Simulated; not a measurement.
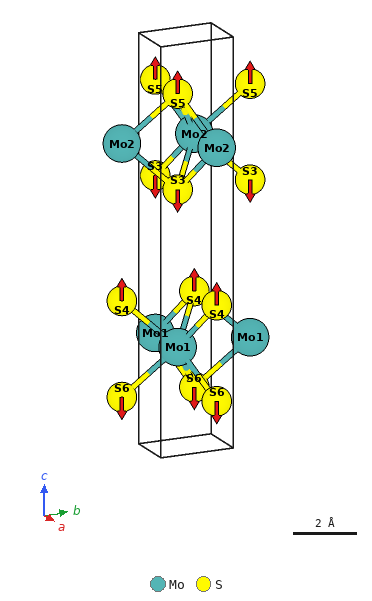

This is a relaxation of crystalline MoS$_{2}$ (built on the 2H bulk host type). The starting structure is drawn; red arrows show the displacements (the part carried along by the change of the cell is left out), magnified 5 times.

Style: ball-and-stick. Shown: the cell of the calculation, slightly off an axis.

Method: DFT, PBE-D3(BJ), plane waves, PAW. Set-up: plane-wave cutoff 420 eV; k-point mesh 12 × 12 × 2; occupations fermi dirac; smearing width 0.02 eV; no spin polarisation; cell and atoms relaxed; force threshold 0.005 eV/Å.

> Which element moves most?

Sulfur: up to 0.15 Å, against 0.00 Å for molybdenum.

> What did the optimiser do to the structure, and how much energy did it gain?

The largest moves relative to the cell, 0.15 Å, are those of S3, S4, S5 and S6. S4 goes along +c. Mo stays in place. The drawn cell changes as follows: a = b 3.192 → 3.149 Å (−1.3 %), c 13.378 → 12.087 Å (−9.6 %); the volume changes by −12.1 %. Among the contacts that change: Mo1–S4 2.417 → 2.399 Å. The space group stays P6_3/mmc (No. 194). After 4 accepted moves (5 points after the start) the energy has fallen by 26.8 meV per atom. Largest force component: 0.11 eV/Å at the start, 0.0033 eV/Å at the end. Pressure: −3.69 GPa at the start and 0.03 GPa at the end. At 1 point the geometry stayed and the basis and grid were re-selected for the new cell (energy shift of 0.2 meV per atom at most each time).

Cost: the PBE-D3(BJ) relaxation behind this (6 atoms in its input) took 15 s on 2 threads of AMD EPYC 7R13 (Zen 3), with a peak memory of 0.68 GiB. Command: `dft run input.yaml --threads 2 --pin off --max-ram 20275MiB --backend cpu --events-out ev --progress --plain --runs-dir out`. The machine was shared, and the program was a development build.
